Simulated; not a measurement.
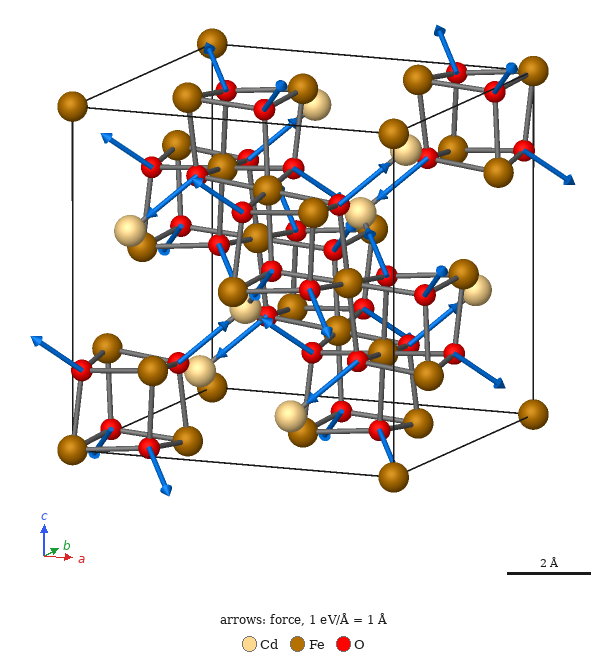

Starting geometry of solid CdFe₂O₄ (a generated structure, set up in Fd-3m) with the computed forces as blue arrows. Style: ball-and-stick. Shown: the conventional cell (4 times the calculation's cell), slightly off an axis. Lengths and directions refer to the drawn axes.

The start is a swapped structure.

Level of theory: DFT, PAW plane waves, PBE+U.

Input file:
```yaml
crystal:
  lattice:
    - [0.0, 4.26148278, 4.26148278]
    - [4.26148278, 0.0, 4.26148278]
    - [4.26148278, 4.26148278, 0.0]
  atoms:
    - { symbol: Cd, position: [0.375, 0.375, 0.375], spin: 0.0 }
    - { symbol: Cd, position: [0.625, 0.625, 0.625], spin: 0.0 }
    - { symbol: Fe, position: [0.0, 0.0, 0.0], spin: 4.0 }
    - { symbol: Fe, position: [0.5, 0.0, 0.0], spin: 4.0 }
    - { symbol: Fe, position: [0.0, 0.0, 0.5], spin: -4.0 }
    - { symbol: Fe, position: [0.0, 0.5, 0.0], spin: -4.0 }
    - { symbol: O, position: [0.22968, 0.22968, 0.22968], spin: 0.0 }
    - { symbol: O, position: [0.18904, 0.77032, 0.77032], spin: 0.0 }
    - { symbol: O, position: [0.22968, 0.22968, 0.81096], spin: 0.0 }
    - { symbol: O, position: [0.77032, 0.18904, 0.77032], spin: 0.0 }
    - { symbol: O, position: [0.81096, 0.22968, 0.22968], spin: 0.0 }
    - { symbol: O, position: [0.77032, 0.77032, 0.77032], spin: 0.0 }
    - { symbol: O, position: [0.22968, 0.81096, 0.22968], spin: 0.0 }
    - { symbol: O, position: [0.77032, 0.77032, 0.18904], spin: 0.0 }
kpoints:
  mp_grid: { grid: [5, 5, 5], shift: [0, 0, 0] }
magnetization:
  spin_polarized: true
scf:
  occupations: { method: fermi_dirac }
  lower_state_search: "off"
hamiltonian:
  pseudopotentials: { kind: paw }
  xc: pbe
  hubbard:
    projectors: all-electron-ortho-atomic
    sites: [{ species: Fe, l: d, u_eff: 2.88 }]
basis:
  ecutwfc: 420
  fft_grid_basis: typed
relax:
  max_steps: 80
  cell: { p_target: 5.0 }
  f_tol: 0.03
output:
  forces: true
  stress: true
  eigenvalues: true
  bader: true
  populations: true
  elf: true
  write_potential: true
  volumetric_format: npy
  dos:
    e_range: [-12, 8]
    de: 0.05
    projected: { site_lists: { Cd: [Cd], Fe: [Fe], O: [O] } }
checkpoint:
  read: saved_state
```

Run as
```bash
dft run input.yaml --threads 2 --pin off --max-ram 4096MiB --backend cpu --events-out ev --progress --plain --runs-dir out
```

> Is this structure relaxed? If not, where do the atoms go?

It isn't relaxed: the largest force vector, on O atoms, is 1.65 eV/Å. The atoms end up moving mostly along the starting forces (cosine between the two patterns 0.94). After 6 accepted moves (8 points after the start) the energy has fallen by 1.260 eV per cell of the calculation. With the target pressure of 5 GPa, the enthalpy E + pV changes by −0.892 eV per cell of the calculation. The largest force component goes from 0.96 to 0.0008 eV/Å. The pressure goes from 21.99 to 5.01 GPa. At 2 points the geometry stayed and the basis and grid were re-selected for the new cell (energy shift of 64.7 meV per cell of the calculation at most each time). The largest moves relative to the cell, 0.052 Å, are those of 8 atoms (O7, O8, O9, O10 and others). O10 goes along [1 −2 2]. Cd and Fe stay in place. The volume changes by +7.6 %, with a 8.523 → 8.820 Å (+3.5 %), b = c 8.523 → 8.692 Å (+2.0 %). Near-neighbour distances that change, for instance: Fe3–O11 1.973 → 2.050 Å, Fe3–O10 1.973 → 2.043 Å, Cd1–O11 2.145 → 2.150 Å. Among the angles between lasting bonds that change: Cd1–O11–Fe3 118.1° → 120.5°, O9–Fe3–O10 100.5° → 98.3°, O9–Fe3–O13 79.5° → 81.7°. The space group (tolerance 0.01 Å) goes from Fd-3m (No. 227) to I4_1/amd (No. 141). The run took 4.4 min on 2 threads of Intel(R) Xeon(R) Platinum 8488C (Sapphire Rapids) (shared host), peak memory 1.2 GiB.
